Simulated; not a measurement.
```
CELL_PARAMETERS angstrom
7.69505 0.00000 0.00000
-3.84753 6.66411 0.00000
0.00000 0.00000 15.97080
ATOMIC_POSITIONS crystal
Si 0.16667 0.33333 0.27994
Si 0.16667 0.83333 0.27994
Si 0.66667 0.33333 0.27994
Si 0.66667 0.83333 0.27994
Si 0.33333 0.16667 0.25046
Si 0.33333 0.66667 0.25046
Si 0.83333 0.16667 0.25046
Si 0.83333 0.66667 0.25046
H 0.16667 0.50000 0.34794
```

A point of a scan over the structure, not its minimum; not relaxed (largest force 0.8 eV/Å); PAW files of the earlier set (soft_1); the program warned that a starting moment wasn't kept; spin-polarised, but the moments vanished.

The calculation used DFT PBE+D3(BJ), scalar-relativistic, plane waves, PAW.

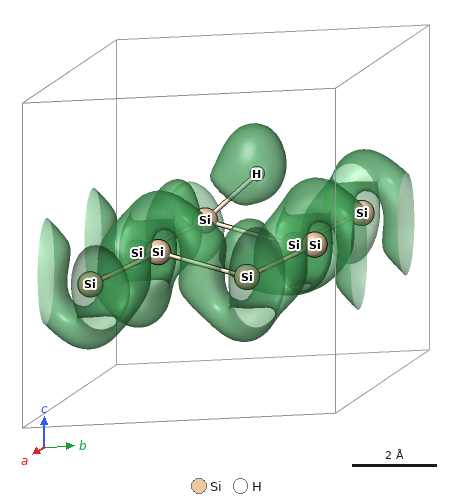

Si8H (slab). Isosurface of the ELF at 0.75 (green), seen slightly off an axis. Only the valence region is drawn (cores and ρ < 0.01 e/Å³ removed). Sticks mark near contacts.

### Identify the bonds, lone pairs and shells in this picture.

At this value the surface marks out one region around a hydrogen nucleus and sheets that run through the cell in two directions, counted in one cell of 9 atoms. Counts are for one cell; the picture repeats the cell along the surface.

Values along the shortest contacts:
Si–H (1.68 Å): the ELF climbs to about 1 towards the hydrogen, as it does in any bond to H. Si–Si (2.27 Å): the ELF peaks at about 0.95 between the atoms.

### Metal or insulator at this level of theory?

It has no gap at the Fermi level at this level of theory.

Time and hardware: a run of the PBE+D3(BJ) relaxation behind this (9 atoms in its input) took 14 min (wall time) on one thread of Arm Neoverse V1, with a peak memory of 1.2 GiB. Command: `dft run input.yaml --threads 1 --pin off --max-ram 3072MiB --backend cpu --events-out ev --progress --plain --runs-dir out`. The host was shared, so the time is rough. The program was a development build.
